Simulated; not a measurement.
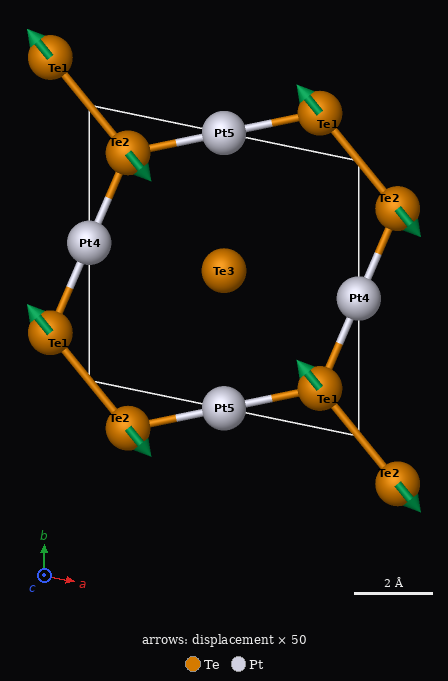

A relaxation of solid Te3Pt2 (a generated structure, set up in Cmmm). The starting structure is drawn; green arrows show the displacements (the part carried along by the change of the cell is left out), magnified 50 times.

A ball-and-stick model of the cell of the calculation, seen along the c axis.

Computed with an electronic-structure code, DFT PBE, scalar-relativistic, plane waves, PAW. Settings: plane-wave cutoff 420 eV; k-point mesh 6 × 6 × 14; occupations gaussian; smearing width 0.1 eV; no spin polarisation; cell and atoms relaxed; force threshold 0.01 eV/Å; at most 80 steps.

### Atoms of which element are displaced furthest, and by how much?

Tellurium: up to 0.019 Å, against 0.000 Å for platinum.

### What did the optimiser do to the structure, and how much energy did it gain?

Over 6 accepted moves (8 points after the start) the energy falls by 9.1 meV per atom. Largest force component: 0.21 eV/Å at the start, 0.0026 eV/Å at the end. Pressure: 0.53 GPa at the start and −0.01 GPa at the end. The line search rejected the trial step at point 1 of the run, counted from 0. At 1 point the geometry stayed and the basis and grid were re-selected for the new cell (energy shift of 0.1 meV per atom at most each time). The largest moves relative to the cell, 0.019 Å, are those of Te1 and Te2. Te1 goes along [−1 1 0]. Pt stays in place. Cell: a = b 7.110 → 6.858 Å (−3.5 %), c 2.907 → 2.998 Å (+3.1 %), γ 101.7° → 96.1°. Volume −2.6 %. Among the contacts that change: Te1–Te2 3.178 → 2.979 Å, Te1–Te1 2.907 → 2.998 Å, Te1–Pt4 2.530 → 2.526 Å. Bond angles that change, for instance: Pt4–Te1–Pt5 125.1° → 130.3°, Te2–Te1–Pt4 117.5° → 114.8°. The space group stays Cmmm (No. 65). Cost: 14 min on 1 thread of Intel(R) Xeon(R) Processor @ 2.50GHz (Skylake/Cascade Lake) (shared host), peak memory 0.79 GiB.
